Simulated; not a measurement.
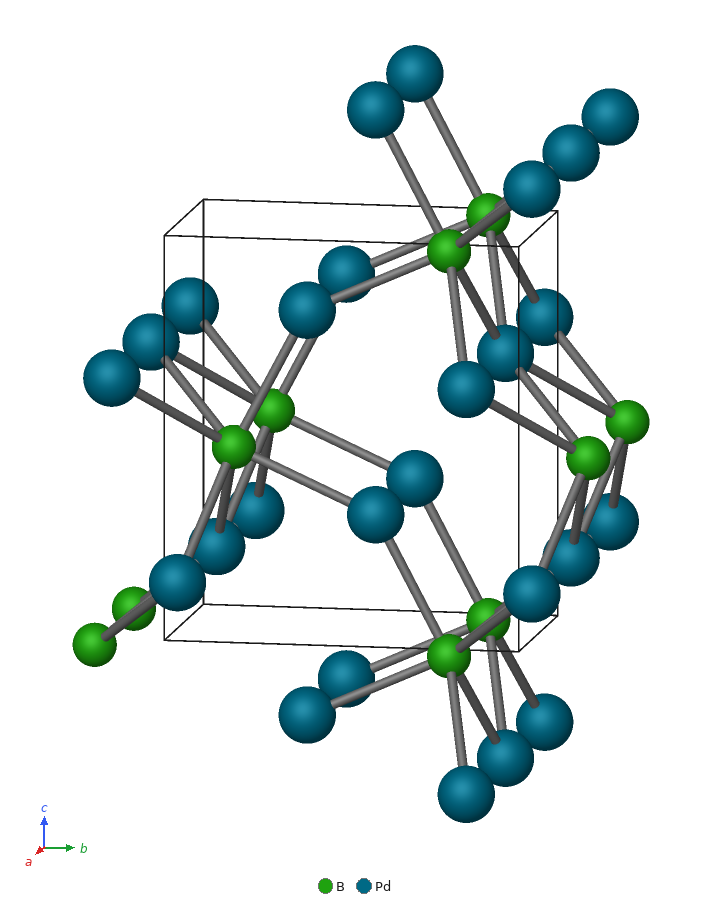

Ball-and-stick drawing of the structure, looking slightly off an axis. One conventional unit cell is outlined, and atoms on its boundary appear in each equivalent place. Every bond is drawn to its end, so some atoms lie outside the box. Cell: a = 2.85 Å, b = 4.81 Å, c = 5.48 Å, α = 90.00°, β = 90.00°, γ = 90.00°.

The structure comes from a structure type filled with these elements by a generator (whether the compound takes this form wasn't checked). Earlier steps of the study, as a rule a relaxation of our own, may have changed the cell and positions, so they can lie some per cent off the listed ones. A calculation with the program used it as input.

Q: Caption:

A: Formula: BPd₂. It takes space group Pmc2_1 (No. 26) on a primitive orthorhombic lattice. Cell content 2 B, 4 Pd; Z = 2. Each B has six Pd in a distorted trigonal prismatic arrangement at about 2.1 to 2.3 Å. Pd takes two kinds of site: 2a with two B in a bent arrangement at about 2.1 Å; 2b with four B at about 2.2 to 2.3 Å. Some metal-metal contacts may not be counted. The bonds build a three-dimensional framework.

Level of theory: DFT PBE, scalar-relativistic, plane waves, PAW. Settings were a kinetic-energy cutoff of 420 eV, the zone sampled with 14×8×8 points, Gaussian smearing of 0.1 eV, no spin polarisation.

Q: What is the electronic character?

A: No gap: in this calculation bands cross the Fermi level.

Q: What does a Bader analysis give?

A: B +0.18 e; Pd -0.09 e.

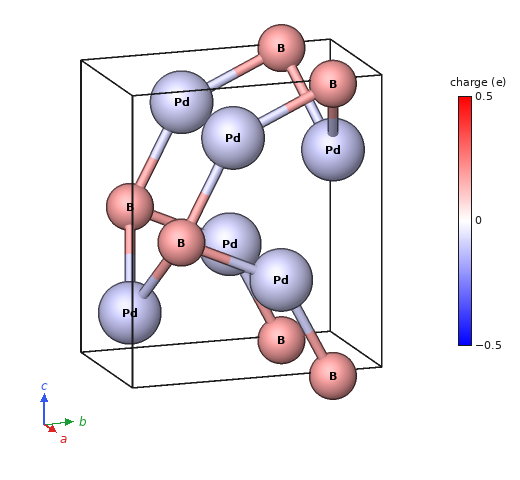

The atoms coloured by those charges. The run's cell of 6 atoms is drawn.

Q: Is the structure relaxed at this level of theory?

A: Yes. The largest force is 0.01 eV/Å. The pressure is 0.0 GPa, close to zero.

Timing: the PBE single point behind this (6 atoms in its input) took 92 s of wall time on one thread of AMD EPYC 9R45 (Zen 5), with a peak memory of 1 GiB. Launch command: `dft run input.yaml --threads 1 --pin off --max-ram 2560MiB --backend cpu --events-out ev --progress --plain --runs-dir out`. The host was shared, and the program was a development build.
